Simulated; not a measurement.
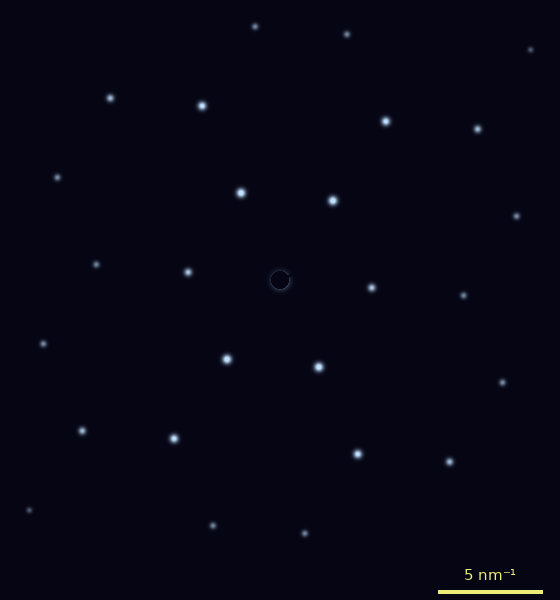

Kinematic zone-axis pattern, calculated for 300 keV electrons with B = 0.8 Å².

It belongs to Cu, space group P6_3/mmc (No. 194), a = 2.599 Å, c = 8.484 Å (hexagonal axes). Structure: the geometry relaxed with DFT, RPBE, plane waves (420 eV) with PAW, scalar-relativistic; the starting structure was generated, so it need not be a known form of this composition.

Q: Measure the pattern against the scale bar and name the zone.

A: The spots form a centred rectangular net whose two shortest vectors correspond to d = 2.25 Å and 2.18 Å, 61.1° apart. They index as 0 1 0 and 1 0 -1, so the zone axis is ±[101] (or an equivalent direction of <101>). The zone [001] gives nearly the same net, so geometry alone does not settle it; this pattern was computed for [101].

Q: Which reflections of this zone are missing, and why?

A: A glide plane extinguishes reflections such as 1 -2 -1, 1 1 -1; reflections such as 3 -3 -3, 3 0 -3 are allowed by the space group but vanish because the atoms sit on special positions; reflections such as 2 -1 -2 are allowed by the space group alone, but for these atoms absent or too weak to see. In a thicker crystal double diffraction can put intensity into those places emptied by glide planes or screw axes that lie on the net of the visible spots, but never into those emptied by centring.

The RPBE relaxation behind this (4 atoms in its input) took 26 s (wall time) on 2 threads of Arm Neoverse V1. The host was shared, so the time is rough. The program was a development build.
